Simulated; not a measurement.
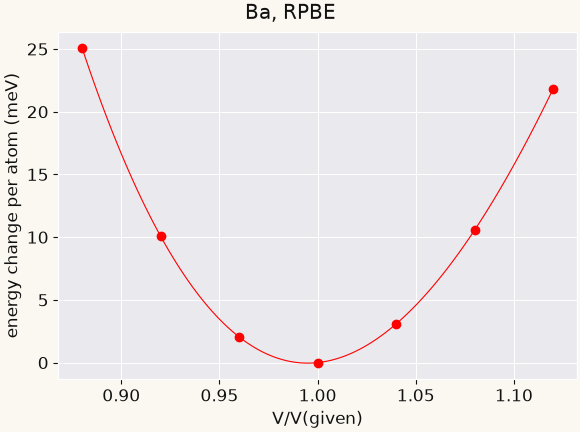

The picture above shows the energy change per atom against V/V(given) for Ba, space group P6/mmm (No. 191).

The given structure:
```cif
data_structure
_symmetry_space_group_name_H-M 'P 1'
_symmetry_Int_Tables_number 1
_cell_length_a 7.4041
_cell_length_b 7.4041
_cell_length_c 4.3988
_cell_angle_alpha 90.000
_cell_angle_beta 90.000
_cell_angle_gamma 120.000
_cell_volume 208.83
loop_
_atom_site_label
_atom_site_type_symbol
_atom_site_fract_x
_atom_site_fract_y
_atom_site_fract_z
_atom_site_occupancy
Ba1 Ba 0.00000 0.00000 0.00000 1
Ba2 Ba 0.33333 0.66667 0.50000 1
Ba3 Ba 0.66667 0.33333 0.50000 1
```

Method: plane-wave DFT, scalar-relativistic PAW made under PBE with cores redone for the functional, no dispersion; the given relaxed cell is scaled uniformly, energy at zero smearing counts from the unscaled cell, pressure at the given Fermi-Dirac smearing is positive in compression. Level: RPBE, no spin polarisation.

- wave cutoff: 420 eV
- smearing width: 0.1 eV
- k mesh: 6×6×8

V(given) is 69.61 Å³/atom.

From this curve and the settings, what does the calculation give for the pressure at the same points?

The pressure falls from 1.11 GPa at V/V(given) 0.88 to −0.71 GPa at 1.12, and changes sign near 1.00.

```json
{"V/V(given)": "0.88", "pressure (GPa)": "1.11"}
{"V/V(given)": "0.92", "pressure (GPa)": "0.68"}
{"V/V(given)": "0.96", "pressure (GPa)": "0.31"}
{"V/V(given)": "1.00", "pressure (GPa)": "0.00"}
{"V/V(given)": "1.04", "pressure (GPa)": "-0.27"}
{"V/V(given)": "1.08", "pressure (GPa)": "-0.51"}
{"V/V(given)": "1.12", "pressure (GPa)": "-0.71"}
```

Timing: 7 timed runs behind this (RPBE equation of state; inputs of 3 atoms) took 4.5 to 7.6 s of wall time each (median 5.6 s), on 2 threads of Arm Neoverse V1. The hosts were shared with other jobs. The program was a development build.
